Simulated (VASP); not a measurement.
System: zincblende KH, space group F-43m (No. 216), 2 atoms in the primitive cell, relaxed with r2SCAN; cubic a = 6.208 Å. Starting point: PBE, VASP PAW GW set, no spin polarisation, no spin-orbit coupling, 4×4×4 k mesh, 500 eV cutoff, Gaussian smearing of 0.01 eV (VASP 6.6.1). Many-body step: G0W0 with empty bands 178, screening cutoff 120 eV and frequency points 64.

In PBE the smallest gap over these k points is 3.64 eV, with direct gaps of 3.81 eV at X, 3.99 eV at L and 4.44 eV at W.

Q: What does G0W0 give?

A: Over the k points that were corrected, the smallest gap goes from 3.64 eV in PBE (X to L) to 5.93 eV in G0W0 (W to L), a change of +2.29 eV (+63 %). Counted from the valence top, the lowest empty level moves by +2.52 eV at X, +2.29 eV at L and +2.53 eV at W; over the 8 points that were corrected the shifts run from +2.29 to +2.53 eV: a spread of 0.24 eV on a mean of 2.42 eV, so one scissor shift describes this level only roughly. The top filled level also moves against the valence top, by −0.10 eV at Γ. The quasiparticle weight (renormalisation factor) lies between 0.71 and 0.81 for the top filled and first empty levels.

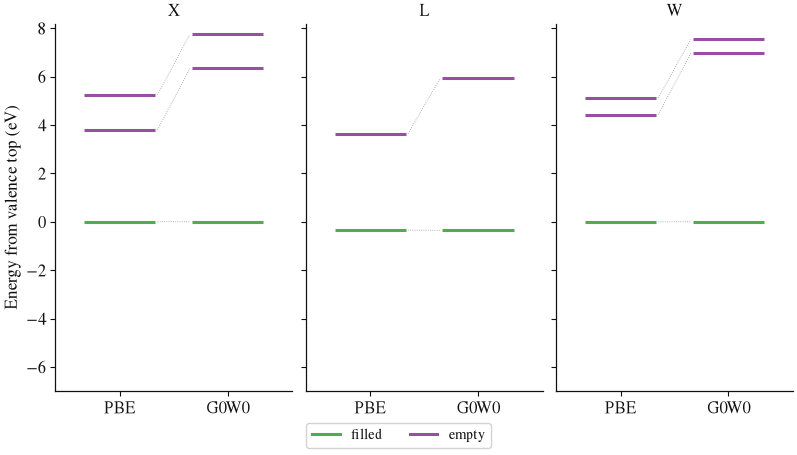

Levels at X, L and W in PBE and in G0W0, each set counted from its own valence top.

| k point | PBE direct gap (eV) | G0W0 direct gap (eV) |
| --- | --- | --- |
| X | 3.81 | 6.33 |
| L | 3.99 | 6.28 |
| W | 4.44 | 6.96 |

The k mesh is coarse (spacing up to 0.44 Å⁻¹), so the values aren't converged. The usual form of KH is rocksalt. Bands, cutoffs and mesh are finite, so these values aren't at the basis limit.
